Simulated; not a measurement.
## SrTe: single-point calculation

- system: SrTe (Fm-3m, 2 atoms in the cell)
- method: DFT PBEsol, scalar-relativistic, plane waves, PAW, no spin polarisation

It belongs to a series of runs on one base structure; here: volume 36.063 Å³/atom. Figures and captions count atoms from 1; the log counts them from 0 in places.

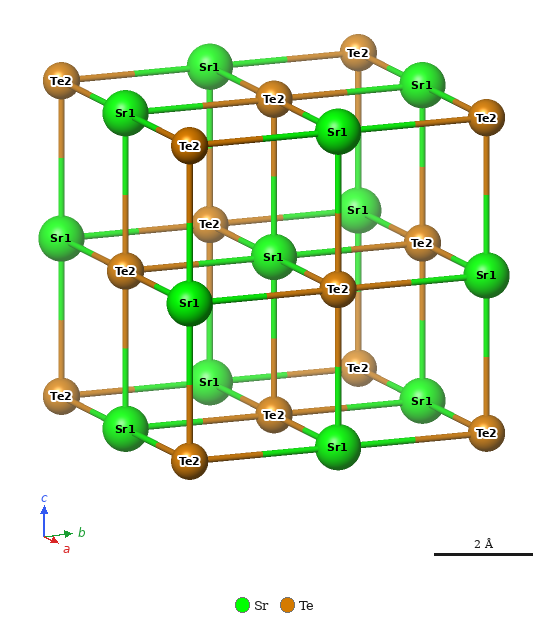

The structure (ball-and-stick view of the cell 4 times as large as that of the calculation, set on its symmetry axes, seen slightly off an axis; atoms are numbered from 1 in the order of the input). An atom can appear more than once, as a periodic image. Near neighbours in the periodic cell (some may lie outside the picture): Sr has 6 Te at 3.30 Å; Te has 6 Sr at 3.30 Å.

### Summary

| quantity | value |
| --- | --- |
| outcome | converged |
| space group (tolerance 0.01 Å) | Fm-3m (225) |
| electrons treated | 26 |
| free energy | −10397.2116 eV |
| Fermi energy | 7.642 eV |
| gap on the k-point mesh | 1.57 eV |
| pressure | −0.02 GPa |
| largest force (length of the vector) | under 0.001 eV/Å |
| hardware | 8 threads of AMD EPYC (Zen 3), 32 GiB of memory available, shared host |
| wall time | 1.2 s (CPU time 6 s) |
| peak memory | 0.46 GiB |

### Input file
```yaml
crystal:
  lattice:
    - [0.0, 3.3038413752, 3.3038413752]
    - [3.3038413752, 0.0, 3.3038413752]
    - [3.3038413752, 3.3038413752, 0.0]
  atoms:
    - { symbol: Sr, position: [0.5, 0.5, 0.5] }
    - { symbol: Te, position: [0.0, 0.0, 0.0] }
basis:
  ecutwfc: 420
  ecutrho_ratio: 4
kpoints:
  mp_grid: { grid: [10, 10, 10] }
hamiltonian:
  xc: pbesol
scf:
  occupations: { method: gaussian, width: 0.05 }
output:
  forces: true
  stress: true
  eigenvalues: true
```

Run as:
```bash
dft run input.yaml --threads 8 --pin off --max-ram 15360MiB --backend cpu --events-out ev --progress --plain --runs-dir out
```

### Output
```
Engine: dft, x86_64-unknown-linux-gnu
Pseudopotentials: kind: paw
Pseudopotential: Sr, paw, valence charge 10, recommended cutoff 420 eV (normal), Sr.paw
Pseudopotential: Te, paw, valence charge 16, recommended cutoff 420 eV (normal), Te.paw
Functional definition: PBEsol
  exchange = pbesol_x
  correlation = pbesol_c
Crystal: 2 atoms, lattice volume = 72.125 Å³
Basis set: ecut = 420 eV, 1411 PW (Γ), exchange–correlation on 64×64×64 points (8 copies of the dense FFT grid, shifted against one another)
Bands: 17, of which v1, the nominal top of the filled ones, is band 13 counted from 1 (12 counted from 0)
Symmetry: 48 space group operations
Space group: Fm-3m (ITA 225), of the structure as read, at distance tolerance 4.2e-5 Å
k-points: 47 of 1000
Non-local potential: Sr, projectors of the file, l = 0: 3, l = 1: 2, l = 2: 2
Non-local potential: Te, projectors of the file, l = 0: 2, l = 1: 2, l = 2: 2, l = 3: 2
PAW form: soft (Blöchl's): semilocal exchange-correlation on the pseudo side does not see the compensation charge
PAW frozen core: Sr, regenerated for the run's functional, and the local potential with it (the file was generated under x = pbe(κ = 0.804, μ = 0.2195149727645171), c = pbe(β = 0.06672455060314922))
PAW frozen core: Te, regenerated for the run's functional, and the local potential with it (the file was generated under x = pbe(κ = 0.804, μ = 0.2195149727645171), c = pbe(β = 0.06672455060314922))
PAW one-centre angular grid: Sr, 110 points (default); XC on 64 Gauss nodes
PAW one-centre angular grid: Te, 590 points (default); XC on 64 Gauss nodes
Initial density: superposition of atomic densities (neutral atoms: chi_scale 0, normalization atom), corrected by the library's trained network
Initial wavefunctions: pseudopotential atomic-orbital guess
Functional: x = pbesol(κ = 0.804, μ = 0.12345679012345678), c = pbesol(β = 0.046)
SCF iter   1: F=—  HF=-10397.212186 eV  |F-HF|=—  |Δ(HF+E_count)|=         —  Δρ=2.02e-3  dr2=4.34e-3  ethr=1.77e-3  ⟨swp⟩=9.3  Hψ=5271  notcnv=0
preconditioner: auto → none  [insulator: Δε(μ)=1.534 eV  Ē_g=7.911 eV  σ=0.050 eV  W_gap=1.00  n_scr=14 (ndim 8)  ℏωp=12.4 eV  f_vac=0.000  D(μ)=0.00/eV (n_scr^D=0)  ε∞_Penn≈3.4]
SCF iter   2: F=—  HF=-10397.211445 eV  |F-HF|=—  |Δ(HF+E_count)|=   7.41e-4  Δρ=7.79e-4  dr2=2.54e-4  ethr=1.67e-5  ⟨swp⟩=3.1  Hψ=1992  notcnv=0
SCF iter   3: F=—  HF=-10397.211535 eV  |F-HF|=—  |Δ(HF+E_count)|=   9.02e-5  Δρ=3.43e-4  dr2=5.36e-5  ethr=9.75e-7  ⟨swp⟩=2.1  Hψ=960  notcnv=0
SCF iter   4: F=—  HF=-10397.211564 eV  |F-HF|=—  |Δ(HF+E_count)|=   2.86e-5  Δρ=3.20e-5  dr2=8.77e-7  ethr=2.06e-7  ⟨swp⟩=2.0  Hψ=979  notcnv=0
iter 5 did not close the SCF: its close was put off for the readings that it lacked (scf_convergence_deferred on its scf_iter line)
SCF iter   5: F=-10397.211564 eV  HF=-10397.211564 eV  |F-HF|=3.27e-9  |Δ(HF+E_count)|=   4.17e-8  Δρ=4.37e-6  dr2=5.90e-9  ethr=3.37e-9  ⟨swp⟩=2.2  Hψ=1226  notcnv=0
SCF iter   6: F=-10397.211564 eV  HF=-10397.211564 eV  |F-HF|=3.64e-11  |Δ(HF+E_count)|=   6.38e-9  Δρ=6.45e-7  dr2=1.64e-10  ethr=2.27e-11  ⟨swp⟩=4.3  Hψ=4059  notcnv=0
SCF 1 converged in 6 iterations: F = -10397.211564 eV  dr2 = 1.64e-10
  greatest PAW one-centre occupation: 0.998 electrons in one spin orbital (limit 2), on the Te atom at site 1 (counted from 0), in its partial waves of l = 2
SCF converged after 6 iterations
Free energy (F): -10397.211564 eV
Harris-Foulkes:  -10397.211564 eV  (|F-HF|=3.64e-11)
Internal energy: -10397.211564 eV  (E = F + TS)
E sigma→0 (E₀):  -10397.211564 eV
Fermi energy:    7.641637 eV
--- Per-component energies (eV) ---
  E_band       = -368.765048
  E_kinetic    = 426.823383
  E_local      = -2071.032308  (includes V_loc(G=0)·N_el)
  E_nonlocal   = -104.048921
  E_hartree    = 1034.725787
  E_xc         = -295.815001
  E_vxc        = -266.773517  (∫ρ·V_xc dr)
  E_paw        = -7229.929657  (= ΣΔE_a)
  E_vpaw       = -423.185695  (= ΣTr[D̂ρ^β])
  E_aug_tail   = -0.000204  (compensation charges beyond the density's cutoff)
  E_ewald      = -2158.443804
  E_core_change = 0.509163  (= ΣΔE_core)
  E_smearing   = -0.000000  (= −TS)
  E_closure    = 0.000000  (closes the sum)
  Σ components = -10397.211564   (vs F -10397.211564, Δ=0.00e0)
--- Forces (eV/Å), atoms counted from 1 ---
  atom   1  Sr    -0.00000000     0.00000000    -0.00000000
  atom   2  Te    -0.00000000     0.00000000    -0.00000000
  max |Σ_I F_I| component: 2.50e-30 eV/Å
--- Stress (GPa, compression-positive) ---
       -0.015607      -0.000000       0.000000
        0.000000      -0.015607      -0.000000
        0.000000       0.000000      -0.015607
  P = ⅓ Tr σ = -0.0156 GPa (-0.156 kbar)
--- Band table (eV; the first three rows and the last of 47) ---
  k-point 0: bands = ["-28.2703", "-28.2703", "-28.2582", "-28.2582", "-28.2582", "-27.6080", "-9.6274", "-9.6274", "-9.6274", "-3.2371", "6.8563", "6.8563", "6.8563", "9.6739", "10.0715", "10.0715", "10.0715"]
  k-point 1: bands = ["-28.2703", "-28.2703", "-28.2582", "-28.2582", "-28.2582", "-27.6075", "-9.6423", "-9.6279", "-9.6279", "-3.1769", "6.3643", "6.6961", "6.6961", "9.9220", "10.2143", "10.2143", "10.3801"]
  k-point 2: bands = ["-28.2703", "-28.2703", "-28.2581", "-28.2581", "-28.2581", "-27.6062", "-9.6808", "-9.6292", "-9.6292", "-3.0142", "5.4713", "6.3500", "6.3500", "9.9572", "10.5814", "10.5814", "11.4865"]
  k-point 46: bands = ["-28.2750", "-28.2702", "-28.2581", "-28.2578", "-28.2576", "-27.5961", "-9.7062", "-9.6879", "-9.6762", "-2.6599", "5.0716", "5.3403", "5.4075", "10.0640", "11.3243", "11.4318", "12.6732"]
```
